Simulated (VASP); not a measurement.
AlGaN₂: band-structure calculation

- system: AlGaN₂ (4 atoms in the cell)
- method: DFT, PBE, plane waves, PAW (VASP 6.6.1)

The structure was built on a prototype by a generator; it need not be a known phase. The geometry comes from this level: r2SCAN (a point of a series of strains). It belongs to a series of runs on one base structure; here: epitaxial_xy strain -2.8%.

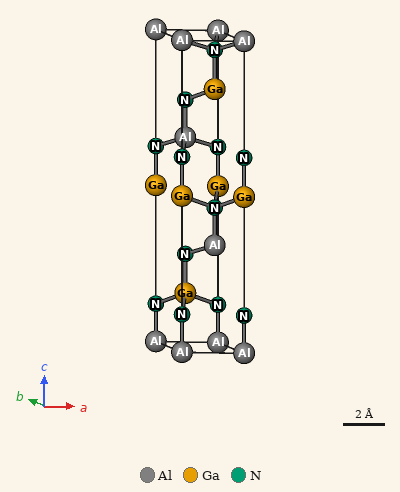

Figure 1. The input geometry (ball-and-stick view of the cell 3 times as large as that of the calculation, set on its symmetry axes, seen at an oblique angle). Near neighbours in the crystal (not all of them lie inside the picture): Al has 4 N at 1.87 to 1.88 Å; Ga has 4 N at 1.90 to 1.95 Å; N has 3 Al at 1.87 Å and 1 Ga at 1.95 Å; N has 1 Al at 1.88 Å and 3 Ga at 1.90 Å.

### Key numbers

```json
{"quantity": "outcome", "value": "converged"}
{"quantity": "space group (tolerance 0.01 Å)", "value": "R3m (160)"}
{"quantity": "electrons treated", "value": "26"}
{"quantity": "free energy", "value": "−26.7845 eV"}
{"quantity": "Fermi energy", "value": "6.835 eV"}
{"quantity": "band gap", "value": "2.85 eV"}
{"quantity": "pressure", "value": "15.44 GPa"}
{"quantity": "largest force (length of the vector)", "value": "0.122 eV/Å"}
{"quantity": "hardware", "value": "1 CPU thread, shared host"}
{"quantity": "wall time", "value": "5.6 min"}
{"quantity": "peak memory", "value": "0.35 GiB"}
```

### INCAR
```
ENCUT = 520.000000
SIGMA = 0.020000
EDIFF = 1.00e-07
GGA = PE
PREC = Accurate
IBRION = -1
ISIF = 2
ISMEAR = -1
NBANDS = 21
NELM = 120
NSW = 0
LASPH = .TRUE.
LCHARG = .FALSE.
LWAVE = .FALSE.
LREAL = .FALSE.
```

### KPOINTS
```
KPOINTS created by Atomic Simulation Environment
0
Gamma
10 10 10
0 0 0
```

### KPOINTS_OPT
```
special points
8
Reciprocal
0.0000000000 0.0000000000 0.0000000000 1
-0.5000000000 -0.5000000000 -0.5000000000 1
-0.5000000000 -0.1875000281 -0.8124999719 1
-0.1875000281 0.1875000281 -0.5000000000 1
0.0000000000 0.0000000000 -0.5000000000 1
0.0000000000 0.3437500140 -0.3437500140 1
-0.3437500140 0.0000000000 -0.6562499860 1
-0.5000000000 0.0000000000 -0.5000000000 1
```

### POSCAR
```
Al Ga N
 1.0000000000000000
     1.5242979416219806    0.8800538269039762    5.1771743941028330
    -1.5242979416219806    0.8800538269039762    5.1771743941028330
     0.0000000000000000   -1.7601076538579523    5.1771743940943331
 Al  Ga  N
   1   1   2
Cartesian
  1.5242979416219804  0.8800538269040047  5.1682808413119128
  0.0000000000000000 -0.0000000000249316  7.7444796057490608
 -0.0000000000000000 -0.0000000000186638  5.7975515012622925
 -0.0000000000000000 -0.0000000000439337 13.6470280148045671
```

Command:
```bash
mpirun -np 1 vasp_std
```

### OSZICAR
```
N       E                     dE             d eps       ncg     rms          rms(c)
DAV:   1     0.191363441530E+03    0.19136E+03   -0.12328E+04  5293   0.183E+03
DAV:   2    -0.867203767337E+01   -0.20004E+03   -0.18668E+03  5470   0.446E+02
DAV:   3    -0.308258885652E+02   -0.22154E+02   -0.21891E+02  5777   0.114E+02
DAV:   4    -0.314416008199E+02   -0.61571E+00   -0.61487E+00  5852   0.205E+01
DAV:   5    -0.314549511034E+02   -0.13350E-01   -0.13349E-01  5990   0.286E+00    0.119E+01
DAV:   6    -0.267387315922E+02    0.47162E+01   -0.13759E+01  7121   0.514E+01    0.378E+00
DAV:   7    -0.268025587659E+02   -0.63827E-01   -0.12491E+00  5127   0.888E+00    0.284E+00
DAV:   8    -0.268021932703E+02    0.36550E-03   -0.17216E-01  7023   0.525E+00    0.110E+00
DAV:   9    -0.267841479656E+02    0.18045E-01   -0.52920E-02  6823   0.383E+00    0.316E-01
DAV:  10    -0.267843724840E+02   -0.22452E-03   -0.60134E-03  5587   0.560E-01    0.817E-02
DAV:  11    -0.267845194093E+02   -0.14693E-03   -0.27457E-04  6765   0.228E-01    0.292E-02
DAV:  12    -0.267845373144E+02   -0.17905E-04   -0.38827E-05  5752   0.853E-02    0.877E-03
DAV:  13    -0.267845392997E+02   -0.19853E-05   -0.44293E-06  6534   0.202E-02    0.507E-03
DAV:  14    -0.267845395849E+02   -0.28513E-06   -0.12208E-06  5595   0.164E-02    0.223E-03
DAV:  15    -0.267845395569E+02    0.27914E-07   -0.15661E-07  3992   0.363E-03
   1 F= -.26784540E+02 E0= -.26784540E+02  d E =-.439879E-11
       N       E                     dE             ncg
DAV:   1     0.543399189103E+04   -0.58006E+04      354
DAV:   2     0.387236857094E+04   -0.15616E+04      372
DAV:   3     0.371456398803E+04   -0.15780E+03      409
DAV:   4     0.371044802012E+04   -0.41160E+01      409
DAV:   5     0.371036079441E+04   -0.87226E-01      406
DAV:   6     0.371035687920E+04   -0.39152E-02      481
DAV:   7     0.371035683386E+04   -0.45342E-04      412
DAV:   8     0.371035683324E+04   -0.61705E-06      486
DAV:   9     0.371035683324E+04   -0.56548E-08      299
```

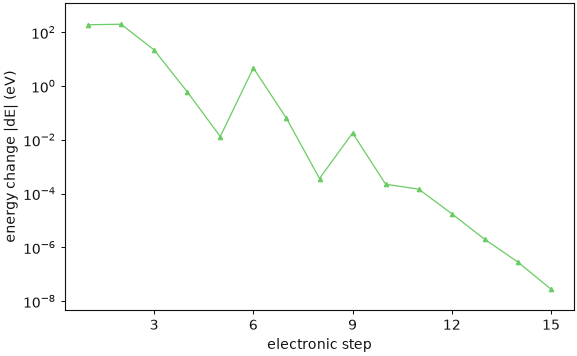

Figure 2. Convergence of the self-consistent field: energy change |dE| against the electronic step. It takes 15 electronic steps. The density is held fixed in the first few steps, and dE rises again when its update begins.

### Parts of OUTCAR
```
k-points           NKPTS =    116   k-points in BZ     NKDIM =    116   number of bands    NBANDS=     21

   NELECT =      26.0000    total number of electrons

   dimension x,y,z NGX =    42 NGY =   42 NGZ =   42
   dimension x,y,z NGXF=    84 NGYF=   84 NGZF=   84

  energy-cutoff  :      520.00
  volume of cell :       41.67
      direct lattice vectors                 reciprocal lattice vectors
     1.524297942  0.880053827  5.177174394     0.328019862  0.189382355  0.064385185
    -1.524297942  0.880053827  5.177174394    -0.328019862  0.189382355  0.064385185
     0.000000000 -1.760107654  5.177174394     0.000000000 -0.378764711  0.064385185

 k-points in reciprocal lattice and weights: KPOINTS created by Atomic Simulation Env
   0.00000000  0.00000000  0.00000000       0.001
   0.10000000  0.00000000  0.00000000       0.006
   0.20000000  0.00000000  0.00000000       0.006
   0.30000000  0.00000000  0.00000000       0.006
   0.40000000  0.00000000 -0.00000000       0.006
   0.50000000 -0.00000000  0.00000000       0.003
   0.10000000  0.10000000  0.00000000       0.006
   0.20000000  0.10000000  0.00000000       0.012
   0.30000000  0.10000000 -0.00000000       0.012
   0.40000000  0.10000000  0.00000000       0.012
   0.50000000  0.10000000  0.00000000       0.012
  -0.40000000  0.10000000  0.00000000       0.012
  -0.30000000  0.10000000  0.00000000       0.012
  -0.20000000  0.10000000  0.00000000       0.012
  -0.10000000  0.10000000  0.00000000       0.006
   0.20000000  0.20000000  0.00000000       0.006
   0.30000000  0.20000000  0.00000000       0.012
   0.40000000  0.20000000  0.00000000       0.012
   0.50000000  0.20000000  0.00000000       0.012
  -0.40000000  0.20000000  0.00000000       0.012
  -0.30000000  0.20000000  0.00000000       0.012
  -0.20000000  0.20000000  0.00000000       0.006
   0.30000000  0.30000000  0.00000000       0.006
   0.40000000  0.30000000 -0.00000000       0.012
   0.50000000  0.30000000 -0.00000000       0.012
  -0.40000000  0.30000000  0.00000000       0.012
  -0.30000000  0.30000000  0.00000000       0.006
   0.40000000  0.40000000 -0.00000000       0.006
   0.50000000  0.40000000  0.00000000       0.012
  -0.40000000  0.40000000  0.00000000       0.006
   0.50000000  0.50000000  0.00000000       0.003
   0.10000000  0.10000000  0.10000000       0.002
   0.20000000  0.10000000  0.10000000       0.006
   0.30000000  0.10000000  0.10000000       0.006
   0.40000000  0.10000000  0.10000000       0.006
   0.50000000  0.10000000  0.10000000       0.006
  -0.40000000  0.10000000  0.10000000       0.006
  -0.30000000  0.10000000  0.10000000       0.006
  -0.20000000  0.10000000  0.10000000       0.006
  -0.10000000  0.10000000  0.10000000       0.006
   0.20000000  0.20000000  0.10000000       0.006
   0.30000000  0.20000000  0.10000000       0.012
   0.40000000  0.20000000  0.10000000       0.012
   0.50000000  0.20000000  0.10000000       0.012
  -0.40000000  0.20000000  0.10000000       0.012
  -0.30000000  0.20000000  0.10000000       0.012
  -0.20000000  0.20000000  0.10000000       0.012
  -0.10000000  0.20000000  0.10000000       0.012
   0.30000000  0.30000000  0.10000000       0.006
   0.40000000  0.30000000  0.10000000       0.012
   0.50000000  0.30000000  0.10000000       0.012
  -0.40000000  0.30000000  0.10000000       0.012
  -0.30000000  0.30000000  0.10000000       0.012
  -0.20000000  0.30000000  0.10000000       0.012
  -0.10000000  0.30000000  0.10000000       0.012
   0.40000000  0.40000000  0.10000000       0.006
   0.50000000  0.40000000  0.10000000       0.012
  -0.40000000  0.40000000  0.10000000       0.012
  -0.30000000  0.40000000  0.10000000       0.012
  -0.20000000  0.40000000  0.10000000       0.012
  -0.10000000  0.40000000  0.10000000       0.012
   0.50000000  0.50000000  0.10000000       0.006
  -0.40000000  0.50000000  0.10000000       0.012
  -0.30000000  0.50000000  0.10000000       0.012
  -0.20000000  0.50000000  0.10000000       0.012
  -0.10000000  0.50000000  0.10000000       0.006
  -0.40000000 -0.40000000  0.10000000       0.006
  -0.30000000 -0.40000000  0.10000000       0.012
  -0.20000000 -0.40000000  0.10000000       0.012
  -0.30000000 -0.30000000  0.10000000       0.006
  -0.20000000 -0.30000000  0.10000000       0.012
  -0.20000000 -0.20000000  0.10000000       0.006
   0.20000000  0.20000000  0.20000000       0.002
   0.30000000  0.20000000  0.20000000       0.006
   0.40000000  0.20000000  0.20000000       0.006
   0.50000000  0.20000000  0.20000000       0.006
  -0.40000000  0.20000000  0.20000000       0.006
  -0.30000000  0.20000000  0.20000000       0.006
  -0.20000000  0.20000000  0.20000000       0.006
   0.30000000  0.30000000  0.20000000       0.006
   0.40000000  0.30000000  0.20000000       0.012
   0.50000000  0.30000000  0.20000000       0.012
  -0.40000000  0.30000000  0.20000000       0.012
  -0.30000000  0.30000000  0.20000000       0.012
  -0.20000000  0.30000000  0.20000000       0.012
   0.40000000  0.40000000  0.20000000       0.006
   0.50000000  0.40000000  0.20000000       0.012
  -0.40000000  0.40000000  0.20000000       0.012
  -0.30000000  0.40000000  0.20000000       0.012
  -0.20000000  0.40000000  0.20000000       0.012
   0.50000000  0.50000000  0.20000000       0.006
  -0.40000000  0.50000000  0.20000000       0.012
  -0.30000000  0.50000000  0.20000000       0.012
  -0.20000000  0.50000000  0.20000000       0.006
  -0.40000000 -0.40000000  0.20000000       0.006
  -0.30000000 -0.40000000  0.20000000       0.012
  -0.30000000 -0.30000000  0.20000000       0.006
   0.30000000  0.30000000  0.30000000       0.002
   0.40000000  0.30000000  0.30000000       0.006
   0.50000000  0.30000000  0.30000000       0.006
  -0.40000000  0.30000000  0.30000000       0.006
  -0.30000000  0.30000000  0.30000000       0.006
   0.40000000  0.40000000  0.30000000       0.006
   0.50000000  0.40000000  0.30000000       0.012
  -0.40000000  0.40000000  0.30000000       0.012
  -0.30000000  0.40000000  0.30000000       0.012
   0.50000000  0.50000000  0.30000000       0.006
  -0.40000000  0.50000000  0.30000000       0.012
  -0.30000000  0.50000000  0.30000000       0.006
  -0.40000000 -0.40000000  0.30000000       0.006
   0.40000000  0.40000000  0.40000000       0.002
   0.50000000  0.40000000  0.40000000       0.006
  -0.40000000  0.40000000  0.40000000       0.006
   0.50000000  0.50000000  0.40000000       0.006
  -0.40000000  0.50000000  0.40000000       0.006
   0.50000000  0.50000000  0.50000000       0.001

 E-fermi :   6.8353

 k-point     1 :       0.0000    0.0000    0.0000
  band No.  band energies     occupation
      1      -9.7336      2.00000
      2      -8.3418      2.00000
      3      -6.9093      2.00000
      4      -6.9093      2.00000
      5      -6.5857      2.00000
      6      -6.5857      2.00000
      7      -6.0527      2.00000
      8      -0.7831      2.00000
      9       5.3580      2.00000
     10       5.3580      2.00000
     11       5.8669      2.00000
     12       6.4213      2.00000
     13       6.4213      2.00000
     14       9.2748      0.00000
     15      12.9661      0.00000
     16      15.5084      0.00000
     17      17.4104      0.00000
     18      17.4918      0.00000
     19      17.4918      0.00000
     20      18.2899      0.00000
     21      18.2899      0.00000

 k-point     2 :       0.1000    0.0000    0.0000
  band No.  band energies     occupation
      1      -9.6063      2.00000
      2      -8.2975      2.00000
      3      -6.8938      2.00000
      4      -6.8867      2.00000
      5      -6.6070      2.00000
      6      -6.5868      2.00000
      7      -5.9867      2.00000
      8      -0.6034      2.00000
      9       4.7698      2.00000
     10       5.2564      2.00000
     11       5.5503      2.00000
     12       5.8346      2.00000
     13       6.2445      2.00000
     14       9.9470      0.00000
     15      13.5149      0.00000
     16      14.8203      0.00000
     17      17.1925      0.00000
     18      17.6111      0.00000
     19      17.7782      0.00000
     20      18.1559      0.00000
     21      18.5082      0.00000

 k-point     3 :       0.2000    0.0000    0.0000
  band No.  band energies     occupation
      1      -9.2629      2.00000
      2      -8.1836      2.00000
      3      -6.8313      2.00000
      4      -6.8307      2.00000
      5      -6.6378      2.00000
      6      -6.5850      2.00000
      7      -5.8124      2.00000
      8      -0.0885      2.00000
      9       3.4854      2.00000
     10       4.0253      2.00000
     11       5.0083      2.00000
     12       5.5322      2.00000
     13       5.8083      2.00000
     14      11.0541      0.00000
     15      13.5084      0.00000
     16      14.7077      0.00000
     17      16.4500      0.00000
     18      17.5949      0.00000
     19      18.2003      0.00000
     20      18.3648      0.00000
     21      19.0614      0.00000

 k-point     4 :       0.3000    0.0000    0.0000
  band No.  band energies     occupation
      1      -8.8459      2.00000
      2      -8.0167      2.00000
      3      -6.7786      2.00000
      4      -6.7747      2.00000
      5      -6.5671      2.00000
      6      -6.5448      2.00000
      7      -5.5745      2.00000
      8       0.6260      2.00000
      9       2.1453      2.00000
     10       2.5183      2.00000
     11       4.7345      2.00000
     12       5.0042      2.00000
     13       5.3086      2.00000
     14      11.9118      0.00000
     15      12.5727      0.00000
     16      14.8367      0.00000
     17      16.1126      0.00000
     18      17.1690      0.00000
     19      18.1350      0.00000
     20      18.7368      0.00000
     21      19.6098      0.00000

 k-point     5 :       0.4000    0.0000   -0.0000
  band No.  band energies     occupation
      1      -8.5822      2.00000
      2      -7.7986      2.00000
      3      -6.7942      2.00000
      4      -6.7469      2.00000
      5      -6.5327      2.00000
      6      -6.2539      2.00000
      7      -5.3718      2.00000
      8       0.5408      2.00000
      9       1.3841      2.00000
     10       2.1074      2.00000
     11       4.2094      2.00000
     12       4.5406      2.00000
     13       4.9229      2.00000
     14      11.9521      0.00000
     15      12.2535      0.00000
     16      14.4189      0.00000
     17      15.8560      0.00000
     18      16.9255      0.00000
     19      18.3541      0.00000
     20      18.9079      0.00000
     21      19.6890      0.00000

 [... the levels of 110 k-points are left out ...]

 k-point   116 :       0.5000    0.5000    0.5000
  band No.  band energies     occupation
      1      -9.2242      2.00000
      2      -8.7871      2.00000
      3      -6.9095      2.00000
      4      -6.9095      2.00000
      5      -6.6189      2.00000
      6      -6.5851      2.00000
      7      -6.5851      2.00000
      8       1.6469      2.00000
      9       2.7761      2.00000
     10       5.4399      2.00000
     11       5.4399      2.00000
     12       6.2904      2.00000
     13       6.2904      2.00000
     14      11.4929      0.00000
     15      12.2072      0.00000
     16      15.6754      0.00000
     17      16.4761      0.00000
     18      18.3223      0.00000
     19      18.3223      0.00000
     20      18.3886      0.00000
     21      18.3886      0.00000

  Total        5.2672991      5.2672991      1.5094797      0.0000000      0.0000000      0.0000000
  in kB      202.5234991    202.5234991     58.0383041      0.0000000      0.0000000      0.0000000
  external PRESSURE =     154.3617674 kB  Pullay stress =       0.0000000 kB

 POSITION                                       TOTAL-FORCE (eV/Angst)
 -----------------------------------------------------------------------------------
      0.00000     -0.00000     15.52263         0.000000      0.000000     -0.024256
      0.00000     -0.00000      7.74448         0.000000      0.000000     -0.038691
      0.00000     -0.00000      5.79755         0.000000      0.000000     -0.059194
      0.00000     -0.00000     13.64703         0.000000     -0.000000      0.122142
 -----------------------------------------------------------------------------------
    total drift:                               -0.000000     -0.000000     -0.000296

  FREE ENERGIE OF THE ION-ELECTRON SYSTEM (eV)
  ---------------------------------------------------
  free  energy   TOTEN  =       -26.7845395569 eV

  energy  without entropy=      -26.7845395569  energy(sigma->0) =      -26.78453956
```

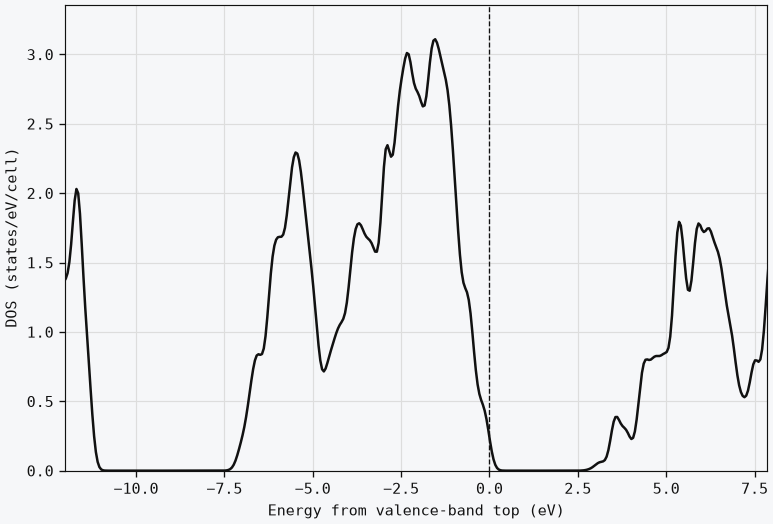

Figure 3. Density of states (the curve is built from the levels of the k mesh with Gaussians 0.3 eV wide, which also blur the band edges), with energies from the valence-band top. There is a gap of 2.85 eV on the k-point mesh. Small ripples come from the finite k-point mesh.

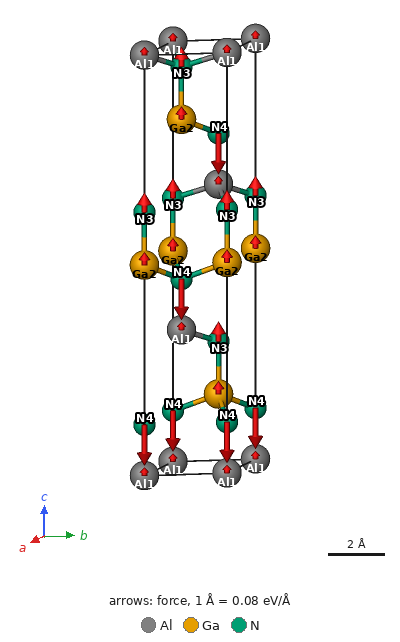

Figure 4. Forces on the atoms as red arrows (ball-and-stick view of the cell 3 times as large as that of the calculation, set on its symmetry axes, seen slightly off an axis; atoms are numbered from 1 in the order of the input). The largest act on N4 (0.12 eV/Å); N3 (0.06 eV/Å); Ga2 (0.04 eV/Å). The geometry is not a stationary point of this energy.

Hardware: one MPI rank of Intel Xeon Platinum 8488C. The machine was shared with other jobs.
